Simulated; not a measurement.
## TlSbSe$_{2}$: single-point calculation

TlSbSe$_{2}$ (R-3m, 4 atoms in the cell), computed with DFT, HSE06, plane waves, PAW (unnamed code).

The structure was built on a prototype by a generator; it need not be a known phase. The run did not end well. The geometry comes from this level: r2SCAN (a point of a series of strains). It belongs to a series of runs on one base structure; here: epitaxial_xy strain +1.0%. Figures and captions count atoms from 1; the log counts them from 0 in places.

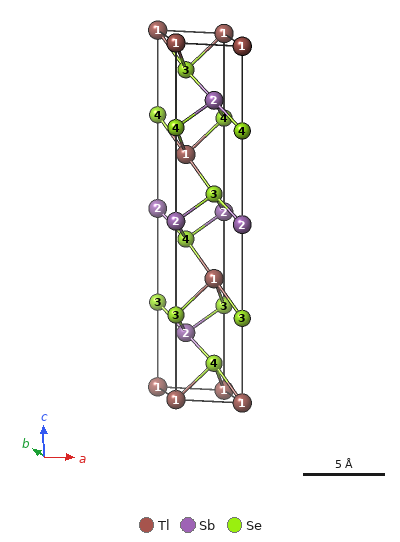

**Figure 1.** The structure as given in the input (ball-and-stick view of the cell 3 times as large as that of the calculation, set on its symmetry axes, seen slightly off an axis; atoms are numbered from 1 in the order of the input). An atom can appear more than once, as a periodic image. Near neighbours in the periodic cell (some may lie outside the picture): Tl has 6 Se at 3.26 Å; Sb has 6 Se at 2.91 Å; Se has 3 Sb at 2.91 Å and 3 Tl at 3.26 Å.

Input:
```yaml
crystal:
  lattice:
    - [2.1166433584, 1.2220446128, 7.4866359865]
    - [-2.1166433584, 1.2220446128, 7.4866359865]
    - [0.0, -2.4440892255, 7.4866359865]
  atoms:
    - { symbol: Tl, position: [1.0, 0.0, 0.0] }
    - { symbol: Sb, position: [0.5, 0.5, 0.5] }
    - { symbol: Se, position: [0.2372774891, 0.2372774891, 0.2372774891] }
    - { symbol: Se, position: [0.7627225109, 0.7627225109, 0.7627225109] }
kpoints:
  mp_grid: { grid: [6, 6, 6] }
  band_path:
    path:
      - [0.0, 0.0, 0.0]
      - [0.5, 0.5, 0.5]
      - [0.816314065, 0.183685935, 0.5]
      - [0.5, -0.183685935, 0.183685935]
      - [0.5, 0.0, 0.0]
      - [0.3418429675, -0.3418429675, 0.0]
      - [0.6581570325, 0.0, 0.3418429675]
      - [0.5, 0.0, 0.5]
      - [-0.02653, 0.003906, 0.007324]
    npoints: 1
hamiltonian:
  xc: hse06
scf:
  occupations: { method: fermi_dirac, width: 0.02 }
  n_extra_bands: 5
output:
  forces: true
  stress: true
  eigenvalues: true
```

Run on 4 threads of AMD EPYC (Zen 3), 32 GiB of memory available, shared host.

Run as:
```bash
dft run input.yaml --threads 4 --pin off --max-ram 4608MiB --backend cpu --events-out ev --progress --plain --runs-dir out
```

What the program printed:
```
Warning: output.stress: scf.convergence.dr2_threshold = 1e-7 eV (the SCF's general default) is looser than the 4e-10 eV advised for a printed stress (1e-10 eV for each atom of the cell: 4). What an SCF threshold leaves in a stress goes as its square root, and in the free energy as the threshold itself, and one threshold admits the most on a small cell: of the crystals measured, under no hybrid functional and no lock of the moments, on runs that ended without the residual-converged pass, on stresses that held no estimate of that error, the worst erred by over 100 MPa in a component at 1e-7 eV an atom and by under 5 at 1e-10. Set scf.convergence.dr2_threshold to 4e-10 eV or tighter. The threshold is an SCF's pass mark: one that does not reach it within its budget of iterations ends unconverged, or closes short of it on a stop that the run arms, and scf.convergence.dr2_threshold's page says what that costs each kind of run
Warning: output.stress: scf.exx.energy_threshold = 1e-6 eV is looser than the 4e-8 eV advised for a stress under a hybrid functional (1e-8 eV for each atom of the cell: 4). Every SCF of the exchange loop can meet its threshold on dr2 while the loop round them stops early: no threshold on dr2 bounds what that leaves in the stress. Set scf.exx.energy_threshold to 4e-8 eV or tighter. The threshold is the loop's pass mark: a loop that does not reach it within its budget of cycles ends unconverged, and scf.exx.energy_threshold's page has the law
basis.fft_grid_basis auto: the FFT boxes are laid along the combinations [[1, 0, -1], [0, 1, -1], [0, 0, 1]] of the cell's own vectors, 4.233, 4.233 and 7.875 Å long. The dense box has 30×30×54 points. Along the cell's own vectors, as sized, it would have 54×54×54, 3.24 times as many. Of the 12 symmetry operations that the crystal satisfies within crystal.symmetry.tolerance (time reversal apart; of a slab, those that keep its plane) the dense box along the cell's own vectors carries 12, and the one as laid loses 8 of those. basis.fft_grid_basis: typed keeps the cell's own vectors: state it where this run's energies or levels are differenced outside the engine with another run's, or held beside a run that keeps those vectors.
scf.n_extra_bands = 5 over 30 filled bands (N_el = 60.0): the run solves 35 bands
Engine: dft, x86_64-unknown-linux-gnu
Pseudopotentials: kind: paw
Pseudopotential: Tl, paw, valence charge 13, recommended cutoff 420 eV (normal), Tl.paw
Pseudopotential: Sb, paw, valence charge 15, recommended cutoff 420 eV (normal), Sb.paw
Pseudopotential: Se, paw, valence charge 16, recommended cutoff 420 eV (normal), Se.paw
Functional definition: HSE06
  parameter a = 0.25
  parameter omega = 0.11/bohr
  exchange = pbe_x - a*pbe_x_sr(omega) + a*exact_x_sr(omega)
  correlation = pbe_c
Crystal: 4 atoms, lattice volume = 116.191 Å³
Basis set: ecut = 420 eV, 2239 PW (Γ), FFT grids on a1−a3, a2−a3, a3, exchange–correlation on 60×60×108 points (8 copies of the dense FFT grid, shifted against one another)
Bands: 35, of which v1, the nominal top of the filled ones, is band 30 counted from 1 (29 counted from 0)
Symmetry: 12 space group operations
Space group: R-3m (ITA 166), of the structure as read, at distance tolerance 4.9e-5 Å
k-points: 32 of 216
Non-local potential: Tl, projectors of the file, l = 0: 2, l = 1: 2, l = 2: 2, l = 3: 1
Non-local potential: Sb, projectors of the file, l = 0: 2, l = 1: 2, l = 2: 2, l = 3: 2
Non-local potential: Se, projectors of the file, l = 0: 2, l = 1: 2, l = 2: 3, l = 3: 1
PAW form: soft (Blöchl's): semilocal exchange-correlation on the pseudo side does not see the compensation charge
PAW frozen core: Tl, regenerated for the run's functional, and the local potential with it (the file was generated under x = pbe(κ = 0.804, μ = 0.2195149727645171), c = pbe(β = 0.06672455060314922))
PAW frozen core: Sb, regenerated for the run's functional, and the local potential with it (the file was generated under x = pbe(κ = 0.804, μ = 0.2195149727645171), c = pbe(β = 0.06672455060314922))
PAW frozen core: Se, regenerated for the run's functional, and the local potential with it (the file was generated under x = pbe(κ = 0.804, μ = 0.2195149727645171), c = pbe(β = 0.06672455060314922))
PAW one-centre angular grid: Tl, 590 points (default); XC on 64 Gauss nodes
PAW one-centre angular grid: Sb, 590 points (default); XC on 64 Gauss nodes
PAW one-centre angular grid: Se, 590 points (default); XC on 64 Gauss nodes
Initial density: superposition of atomic densities (neutral atoms: chi_scale 0, normalization atom), corrected by the library's trained network
Initial wavefunctions: pseudopotential atomic-orbital guess
Functional: x = pbe(κ = 0.804, μ = 0.2195149727645171), c = pbe(β = 0.06672455060314922), warm-up for x = pbe(κ = 0.804, μ = 0.2195149727645171) + 0.25 (exact − pbe) at short range (hse, ω = 0.20786987370883472 Å⁻¹), c = pbe(β = 0.06672455060314922); HSE06 as pw.x's `hse` composes it (authors' and Libxc's form: `xc: wpbeh`)
SCF iter   1: F=—  HF=-28868.215464 eV  |F-HF|=—  |Δ(HF+E_count)|=         —  Δρ=1.06e-3  dr2=2.15e-3  ethr=1.77e-3  ⟨swp⟩=7.0  Hψ=4229  notcnv=0
preconditioner: auto → none  [insulator: Δε(μ)=0.177 eV  Ē_g=10.173 eV  σ=0.020 eV  W_gap=0.98  n_scr=28 (ndim 8)  ℏωp=18.9 eV  f_vac=0.034  D(μ)=0.01/eV (n_scr^D=0)]
SCF iter   2: F=—  HF=-28868.216031 eV  |F-HF|=—  |Δ(HF+E_count)|=   5.67e-4  Δρ=5.04e-4  dr2=4.77e-4  ethr=3.59e-6  ⟨swp⟩=4.2  Hψ=3847  notcnv=0  defer=1
iter 3 solved again at ethr=6.10e-8 eV; its pass at ethr=7.95e-7 eV (dr2=3.66e-5 eV) is discarded
SCF iter   3: F=—  HF=-28868.216009 eV  |F-HF|=—  |Δ(HF+E_count)|=   2.13e-5  Δρ=2.31e-4  dr2=3.67e-5  ethr=6.10e-8  ⟨swp⟩=3.5  Hψ=4556  notcnv=0
SCF iter   4: F=—  HF=-28868.216112 eV  |F-HF|=—  |Δ(HF+E_count)|=   1.03e-4  Δρ=7.97e-5  dr2=3.30e-5  ethr=6.10e-8  ⟨swp⟩=3.8  Hψ=2480  notcnv=0
SCF iter   5: F=-28868.216113 eV  HF=-28868.216112 eV  |F-HF|=1.39e-6  |Δ(HF+E_count)|=   7.32e-7  Δρ=3.48e-5  dr2=1.76e-6  ethr=5.49e-8  ⟨swp⟩=3.2  Hψ=2270  notcnv=0
SCF 1 stopped early in 5 iterations: F = -28868.216113 eV  dr2 = 1.76e-6
  greatest PAW one-centre occupation: 1.000 electrons in one spin orbital (limit 2), on the Se atom at site 3 (counted from 0), in its partial waves of l = 2
Initial density: handed on by an earlier stage of this run
Initial wavefunctions: those handed on with the density
Functional: x = pbe(κ = 0.804, μ = 0.2195149727645171) + 0.25 (exact − pbe) at short range (hse, ω = 0.20786987370883472 Å⁻¹), c = pbe(β = 0.06672455060314922); HSE06 as pw.x's `hse` composes it (authors' and Libxc's form: `xc: wpbeh`)
Exchange kernel: α = 0.2500, screened, ω = 0.2079 Å⁻¹, Wigner–Seitz truncation, v(0) = 1046.8688 eV·Å³, q-mesh 6×6×6, nearest image of the exchange supercell L = 25.40 Å, pair-density grid 25×25×54, without the augmentation charges, whose exchange is taken in its separable form by FFT convolution over the k-point mesh (the finest that the files' search goes to), smooth part of the exact exchange by density-matrix convolution
Frozen-core exchange: fock
SCF iter   1: F=—  HF=-28878.721216 eV  |F-HF|=—  |Δ(HF+E_count)|=         —  Δρ=4.94e-3  dr2=4.54e-2  ethr=2.93e-8  ⟨swp⟩=13.2  Hψ=6766  notcnv=0
preconditioner: auto → none  [insulator: Δε(μ)=0.123 eV  Ē_g=11.672 eV  σ=0.020 eV  W_gap=0.91  n_scr=28 (ndim 8)  ℏωp=18.9 eV  f_vac=0.036  D(μ)=0.04/eV (n_scr^D=0)]
SCF iter   2: F=—  HF=-28878.704043 eV  |F-HF|=—  |Δ(HF+E_count)|=   1.72e-2  Δρ=2.67e-3  dr2=2.09e-2  ethr=2.93e-8  ⟨swp⟩=6.5  Hψ=5396  notcnv=0
preconditioner: auto → Kerker (q_TF=auto, 2.444 Å⁻¹)  [metal: Δε(μ)=0.024 eV  Ē_g=11.588 eV  σ=0.020 eV  W_gap=0.29  n_scr=28 (ndim 8)  ℏωp=18.9 eV  f_vac=0.037  D(μ)=0.21/eV (n_scr^D=0)]
SCF iter   3: F=—  HF=-28878.700886 eV  |F-HF|=—  |Δ(HF+E_count)|=   3.16e-3  Δρ=1.52e-3  dr2=5.64e-3  ethr=2.93e-8  ⟨swp⟩=6.0  Hψ=4536  notcnv=0
SCF iter   4: F=—  HF=-28878.713553 eV  |F-HF|=—  |Δ(HF+E_count)|=   1.27e-2  Δρ=9.30e-4  dr2=1.99e-3  ethr=2.93e-8  ⟨swp⟩=6.0  Hψ=4684  notcnv=0
SCF iter   5: F=—  HF=-28878.713063 eV  |F-HF|=—  |Δ(HF+E_count)|=   4.90e-4  Δρ=3.24e-4  dr2=7.91e-4  ethr=2.93e-8  ⟨swp⟩=5.0  Hψ=3511  notcnv=0
SCF iter   6: F=—  HF=-28878.712904 eV  |F-HF|=—  |Δ(HF+E_count)|=   1.59e-4  Δρ=1.07e-4  dr2=1.44e-4  ethr=2.93e-8  ⟨swp⟩=5.0  Hψ=3390  notcnv=0
SCF iter   7: F=—  HF=-28878.713212 eV  |F-HF|=—  |Δ(HF+E_count)|=   3.08e-4  Δρ=1.38e-4  dr2=7.94e-5  ethr=2.93e-8  ⟨swp⟩=5.0  Hψ=3616  notcnv=0
SCF iter   8: F=-28878.713195 eV  HF=-28878.713195 eV  |F-HF|=1.14e-7  |Δ(HF+E_count)|=   1.66e-5  Δρ=3.01e-5  dr2=4.69e-6  ethr=2.93e-8  ⟨swp⟩=4.0  Hψ=2558  notcnv=0
SCF 2 stopped early in 8 iterations: F = -28878.713195 eV  dr2 = 4.69e-6
  Residual-converged pass: ⟨swp⟩=4.3  Hψ=3320  notcnv=0  max |occ|·‖R‖ = 6.5e-6 eV (tolerance 6.7e-6 eV)  dr2=4.66e-6  dr2_onsite=2.83e-7  max |Δocc| = 1.4e-9
hybrid outer 1: dexx = +1.487e-2 eV, tail = 1.32e-4 eV
Exchange kernel: α = 0.2500, screened, ω = 0.2079 Å⁻¹, Wigner–Seitz truncation, v(0) = 1046.8688 eV·Å³, q-mesh 6×6×6, nearest image of the exchange supercell L = 25.40 Å, pair-density grid 25×25×54, without the augmentation charges, whose exchange is taken in its separable form by FFT convolution over the k-point mesh (the finest that the files' search goes to), smooth part of the exact exchange by density-matrix convolution
Frozen-core exchange: fock
SCF iter   1: F=—  HF=-28878.713058 eV  |F-HF|=—  |Δ(HF+E_count)|=         —  Δρ=4.49e-5  dr2=1.84e-6  ethr=1.10e-6  ⟨swp⟩=4.6  Hψ=2423  notcnv=0
preconditioner: auto → none  [insulator: Δε(μ)=0.123 eV  Ē_g=11.621 eV  σ=0.020 eV  W_gap=0.91  n_scr=28 (ndim 8)  ℏωp=18.9 eV  f_vac=0.037  D(μ)=0.04/eV (n_scr^D=0)]
SCF iter   2: F=—  HF=-28878.713060 eV  |F-HF|=—  |Δ(HF+E_count)|=   1.92e-6  Δρ=2.24e-5  dr2=5.24e-7  ethr=2.70e-9  ⟨swp⟩=4.1  Hψ=3737  notcnv=0
SCF iter   3: F=—  HF=-28878.713060 eV  |F-HF|=—  |Δ(HF+E_count)|=   1.01e-9  Δρ=5.85e-6  dr2=2.41e-7  ethr=5.08e-10  ⟨swp⟩=3.0  Hψ=2948  notcnv=0
SCF iter   4: F=—  HF=-28878.713061 eV  |F-HF|=—  |Δ(HF+E_count)|=   9.63e-7  Δρ=6.11e-6  dr2=7.21e-8  ethr=3.47e-11  ⟨swp⟩=5.2  Hψ=4361  notcnv=0  defer=1
SCF iter   5: F=—  HF=-28878.713061 eV  |F-HF|=—  |Δ(HF+E_count)|=   1.71e-8  Δρ=1.39e-6  dr2=3.19e-9  ethr=3.47e-11  ⟨swp⟩=3.8  Hψ=2604  notcnv=0
SCF iter   6: F=-28878.713061 eV  HF=-28878.713061 eV  |F-HF|=4.80e-10  |Δ(HF+E_count)|=   1.03e-8  Δρ=6.36e-7  dr2=6.25e-10  ethr=2.92e-12  ⟨swp⟩=4.7  Hψ=3580  notcnv=0  defer=3
SCF 3 converged in 6 iterations: F = -28878.713061 eV  dr2 = 6.25e-10
  Residual-converged pass: ⟨swp⟩=2.5  Hψ=2016  notcnv=0  max |occ|·‖R‖ = 6.2e-7 eV (tolerance 6.3e-7 eV)  dr2=6.25e-10  dr2_onsite=3.73e-10  max |Δocc| = 1.8e-13
hybrid outer 2: dexx = +1.064e-6 eV, tail = 3.20e-8 eV, Δε = 4.65e-3 eV (about 1.40e-4 eV left of the loop's levels), ΔF = 1.32e-2 eV/Å (tail 1.82e-3)
Exchange kernel: α = 0.2500, screened, ω = 0.2079 Å⁻¹, Wigner–Seitz truncation, v(0) = 1046.8688 eV·Å³, q-mesh 6×6×6, nearest image of the exchange supercell L = 25.40 Å, pair-density grid 25×25×54, without the augmentation charges, whose exchange is taken in its separable form by FFT convolution over the k-point mesh (the finest that the files' search goes to), smooth part of the exact exchange by density-matrix convolution
Frozen-core exchange: fock
SCF iter   1: F=—  HF=-28878.713061 eV  |F-HF|=—  |Δ(HF+E_count)|=         —  Δρ=9.81e-7  dr2=1.02e-9  ethr=2.67e-10  ⟨swp⟩=7.7  Hψ=2688  notcnv=0
preconditioner: auto → none  [insulator: Δε(μ)=0.124 eV  Ē_g=11.621 eV  σ=0.020 eV  W_gap=0.91  n_scr=28 (ndim 8)  ℏωp=18.9 eV  f_vac=0.037  D(μ)=0.04/eV (n_scr^D=0)]
SCF iter   2: F=-28878.713061 eV  HF=-28878.713061 eV  |F-HF|=1.46e-11  |Δ(HF+E_count)|=  6.55e-11  Δρ=2.80e-7  dr2=1.32e-10  ethr=1.54e-12  ⟨swp⟩=4.0  Hψ=3380  notcnv=0
SCF 4 converged in 2 iterations: F = -28878.713061 eV  dr2 = 1.32e-10
  Residual-converged pass: ⟨swp⟩=2.3  Hψ=1988  notcnv=0  max |occ|·‖R‖ = 7.6e-7 eV (tolerance 8.2e-7 eV)  dr2=1.32e-10  dr2_onsite=1.42e-11  max |Δocc| = 1.5e-13
```

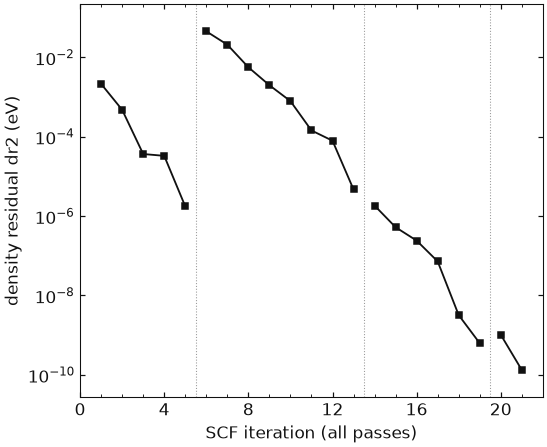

**Figure 2.** Convergence of the self-consistent field: density residual dr2 against the SCF iteration. The run starts with a semilocal functional; after that each stretch between dotted lines is one SCF of the hybrid functional between two exact rebuilds of the exchange operator by the outer loop. Early passes are stopped at a loose threshold. The passes take 5, 8, 6 and 2 iterations.

```
hybrid outer 3: dexx = +5.057e-10 eV, tail = 3.01e-10 eV, Δε = 4.43e-5 eV (about 7.50e-6 eV left of the loop's levels), ΔF = 1.37e-4 eV/Å (tail 1.82e-4)
NSCF: frozen V_eff on 9 k-points
```

What the run reported:

```csv
quantity,value
outcome,stopped at the time limit
space group (tolerance 0.01 Å),R-3m (166)
wall time,7.7 min (CPU time 28 min)
peak memory,3.6 GiB
```

Diagnosis:

The run was cut off by its time limit, so the output is incomplete. The program warns: the exchange loop's threshold is looser than advised for the stress; the SCF threshold is looser than advised for the printed stress.
